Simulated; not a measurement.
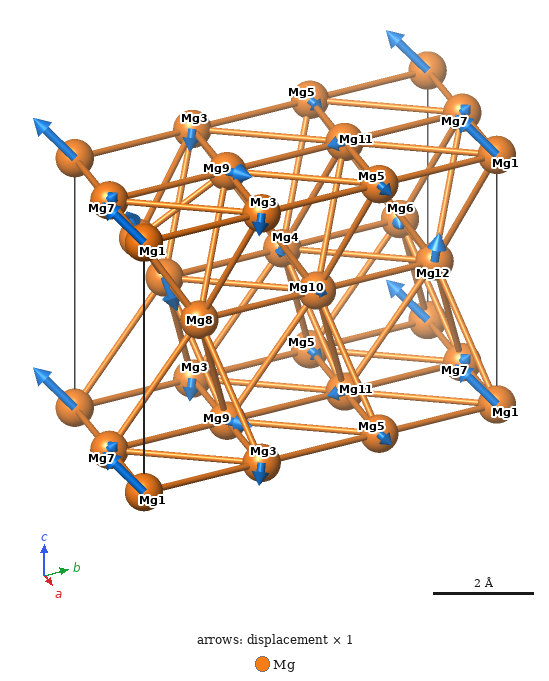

This is a relaxation of a defect cell of composition Mg. The starting structure is drawn; blue arrows show the displacements, at their true length.

The picture is a ball-and-stick view of the cell of the calculation, seen slightly off an axis.

It is an interstitial Mg in hcp Mg. The run was meant to prepare an end point of a later path (interstitial hop) calculation, from a guessed geometry; whether the relaxed structure still is that end point isn't judged here.

These are results of DFT PBEsol, scalar-relativistic, plane waves, PAW, not measurements. Settings: plane-wave cutoff 420 eV; k-point mesh 3 × 2 × 3; occupations fermi dirac; smearing width 0.1 eV; no spin polarisation; atoms relaxed in a fixed cell; force threshold 0.03 eV/Å; at most 60 steps.

What happened in the run?

Answer. The largest move is that of a Mg atom, 1.17 Å along [−3 −2 3]. The cell stays as it was. Near-neighbour distances that change, for instance: Mg–Mg 4.531 → 3.237 Å, Mg–Mg 4.300 → 3.172 Å, Mg–Mg 3.890 → 2.926 Å, Mg–Mg 4.531 → 3.684 Å. Among the angles between lasting bonds that change: Mg–Mg–Mg 178.6° → 124.0°, Mg–Mg–Mg 90.8° → 136.4°, Mg–Mg–Mg 178.4° → 133.2°. The energy falls by 3.825 eV per cell of the calculation in 8 geometry steps. The largest force component goes from 2.7 to 0.016 eV/Å.

Limits of the set-up: the k-point mesh may be coarse for a cell with partly filled bands; the periodic images lie only 5.2 Å apart, so the values are limited by the cell's size.

The PBEsol relaxation behind this (13 atoms in its input) took 57 s of wall time on 2 threads of Arm Neoverse V1, with a peak memory of 0.57 GiB. The command was `dft run input.yaml --threads 2 --pin off --max-ram 5120MiB --backend cpu --events-out ev --progress --plain --runs-dir out`. The host was shared, and the program was a development build.
